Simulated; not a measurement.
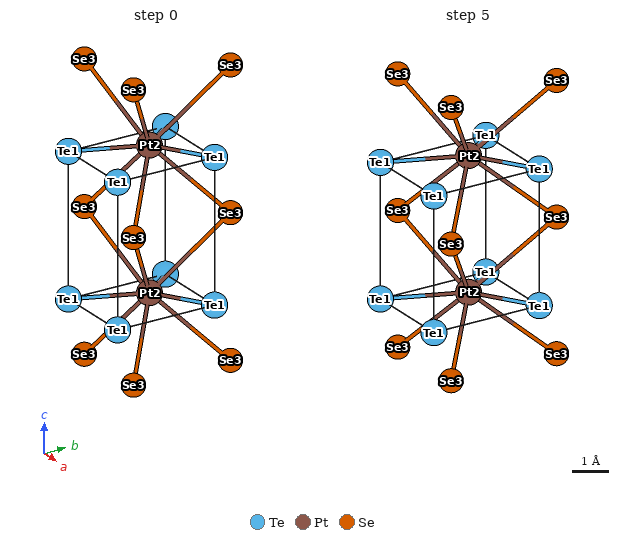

The structure of crystalline TePtSe (a generated structure, set up in P-6m2) (coarse preliminary run) before (left) and after (right) a relaxation, at one scale.

A ball-and-stick model of the cell of the calculation, seen slightly off an axis.

Computed with an electronic-structure code, DFT PBE, scalar-relativistic, plane waves, PAW. Set-up: plane-wave cutoff 420 eV; k-point mesh 6 × 6 × 4; occupations gaussian; smearing width 0.1 eV; no spin polarisation; cell and atoms relaxed; force threshold 0.04 eV/Å; at most 70 steps.

Describe what moved and what it gained.

After 4 accepted moves (5 points after the start) the energy has fallen by 263 meV per atom. All forces vanish by symmetry, so only the cell relaxes. Pressure: 20.51 GPa at the start and −0.18 GPa at the end. At 1 point the geometry stayed and the basis and grid were re-selected for the new cell (energy shift of 0.6 meV per atom at most each time). The atoms keep their places relative to the cell (all moves are under 0.005 Å). The drawn cell changes as follows: a = b 4.171 → 4.534 Å (+8.7 %), c 4.246 → 3.928 Å (−7.5 %); the volume changes by +9.3 %. Among the contacts that change: Te1–Pt2 2.408 → 2.618 Å, Pt2–Se3 3.210 → 3.273 Å. The space group stays P-6m2 (No. 187). Cost: 22 s on 1 thread of Intel(R) Xeon(R) 6975P-C (Granite Rapids), with other jobs on the host, peak memory 0.43 GiB.

Limits of the set-up: the k-point mesh may be coarse for a cell with partly filled bands.
